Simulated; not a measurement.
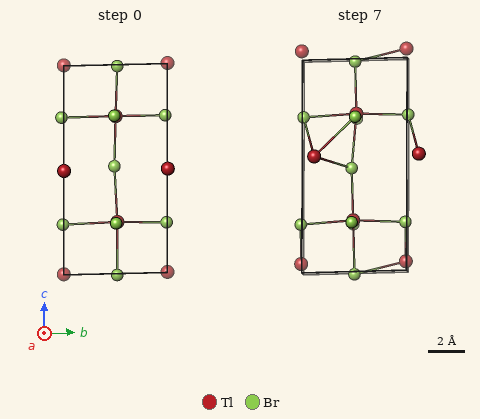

The structure of solid Tl$_{2}$Br$_{3}$ (a generated structure, set up in P1) (coarse preliminary run) before (left) and after (right) a relaxation, at one scale.

A ball-and-stick model of the cell of the calculation, seen along the a axis.

Computed with DFT PBE, scalar-relativistic, plane waves, PAW.

Input
```yaml
crystal:
  lattice:
    - [-0.0221069949, 5.9115149423, 0.0411531868]
    - [0.0664268513, 0.0411531868, 5.7945815474]
    - [11.6710266876, -0.0442139898, 0.1328537026]
  atoms:
    - { symbol: Tl, position: [0.5118323232, 0.5183714714, 0.247411571] }
    - { symbol: Tl, position: [0.4981575931, 0.5012896373, 0.7542452493] }
    - { symbol: Tl, position: [0.9814197611, 0.0044572678, 0.4970805286] }
    - { symbol: Tl, position: [1.0205747092, 0.0017317412, 0.0026779801] }
    - { symbol: Br, position: [0.5090859141, 0.5169289803, -0.0064906046] }
    - { symbol: Br, position: [0.4936743894, 0.4896260123, 0.5143873061] }
    - { symbol: Br, position: [-0.001995881, 0.5059259284, 0.2409946219] }
    - { symbol: Br, position: [-0.0200816862, 0.4888179804, 0.7562151713] }
    - { symbol: Br, position: [0.4701889389, -0.0065528619, 0.2405502646] }
    - { symbol: Br, position: [0.5371439383, -0.0205961572, 0.7529279115] }
basis:
  ecutwfc: 420
kpoints:
  mp_grid: { grid: [4, 4, 2] }
hamiltonian:
  xc: pbe
scf:
  occupations: { method: gaussian, width: 0.2 }
  lower_state_search: "off"
output:
  forces: true
  stress: true
  eigenvalues: true
relax:
  adjacent_minimum: "off"
  f_tol: 0.025
  max_steps: 60
  cell: { stress_tol: 0.25 }
```

Launched with:
```bash
dft run input.yaml --threads 1 --pin off --max-ram 2048MiB --backend cpu --events-out ev --progress --plain --runs-dir out
```

Q: What changed between the two?

A: The run was cut off at its time limit before the relaxation converged, so the last structure is only a point on the way. The atom that moves furthest relative to the cell is Tl3 (0.95 Å along [−1 2 1]). Largest moves by element: Tl 0.95 Å, Br 0.40 Å. Cell: a 5.912 → 5.855 Å (−1.0 %), b 5.795 → 5.848 Å (+0.9 %), c 11.672 → 11.884 Å (+1.8 %), α 88.7° → 88.3°, β 90.4° → 88.3°, γ 89.2° → 91.1°. Volume +1.7 %. Among the contacts that change: Tl3–Br8 4.173 → 3.210 Å, Tl3–Br6 4.008 → 3.273 Å, Tl4–Br9 3.828 → 3.149 Å, Tl3–Br10 3.993 → 3.375 Å. New near contacts form: Tl4–Br9 (3.83 → 3.15 Å). Among the angles between lasting bonds that change: Br5–Tl1–Br7 88.7° → 78.5°, Br7–Tl1–Br9 83.2° → 90.3°, Tl1–Br5–Tl2 178.0° → 171.1°. The space group stays P1 (No. 1). Over 7 geometry steps the energy falls by 57.6 meV per atom. Largest force component: 0.56 eV/Å at the start, 0.033 eV/Å at the end. The pressure goes from −0.10 to −0.01 GPa.

The PBE cell relaxation behind this (10 atoms in its input) was stopped at its time limit after 5.2 min of wall time on one thread of Arm Neoverse V2, with a peak memory of 0.65 GiB. The host was shared with other jobs. The program was a development build.
